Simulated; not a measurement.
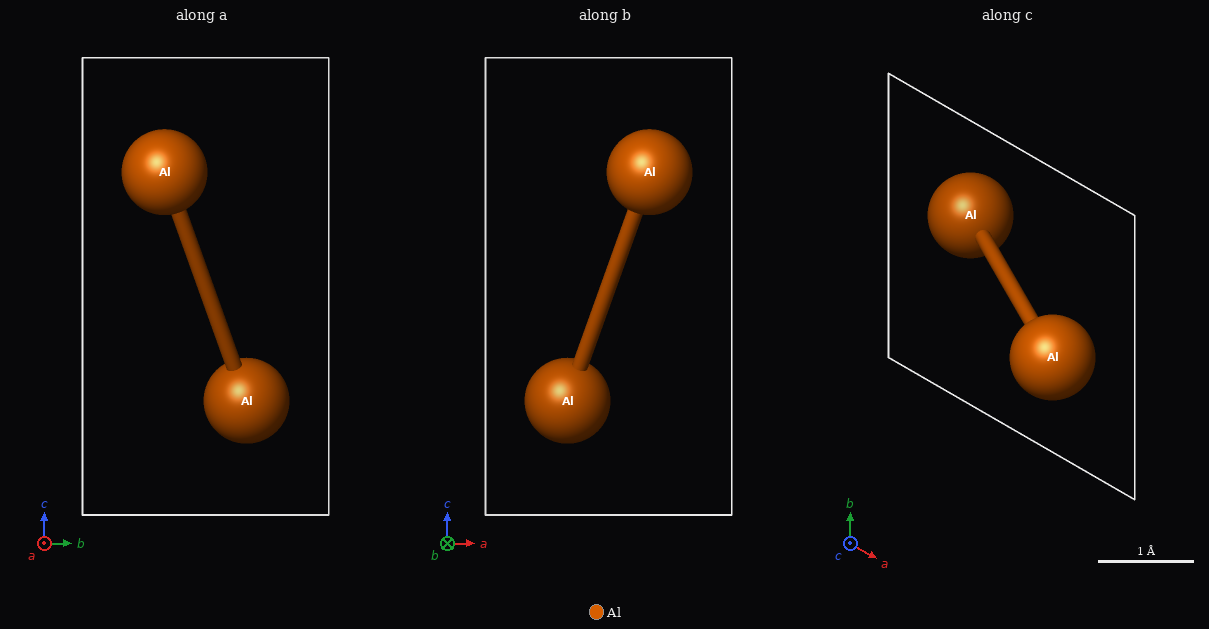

The figure gives a ball-and-stick picture of the atoms, viewed along the a axis, along the b axis and along the c axis. The wireframe shows the conventional unit cell.

Lattice parameters: a = 3.004 Å, b = 3.004 Å, c = 4.833 Å, α = 90.00°, β = 90.00°, γ = 120.00°. Put a along x and b in the xy plane.

Convert the drawing into a POSCAR file.

```
Al
1.0
     3.004    0.000    0.000
    -1.502    2.602    0.000
     0.000    0.000    4.833
Al
2
Direct
  0.3333 0.6667 0.2500
  0.6667 0.3333 0.7500
```

Provenance: a structure type filled with this element by a generator (whether the element takes this form wasn't checked). Earlier steps of the study may have refined or changed the cell and positions. The program was used for an electronic-structure calculation on it.

At this level of theory the cell isn't at rest (stretched, at -6 GPa), so its distances can differ from those at equilibrium, the more so the softer the solid.

The revPBE equation of state behind this (2 atoms in its input) took 2.2 s of wall time on 2 threads of Arm Neoverse N1. The host was shared, and the program was a development build.
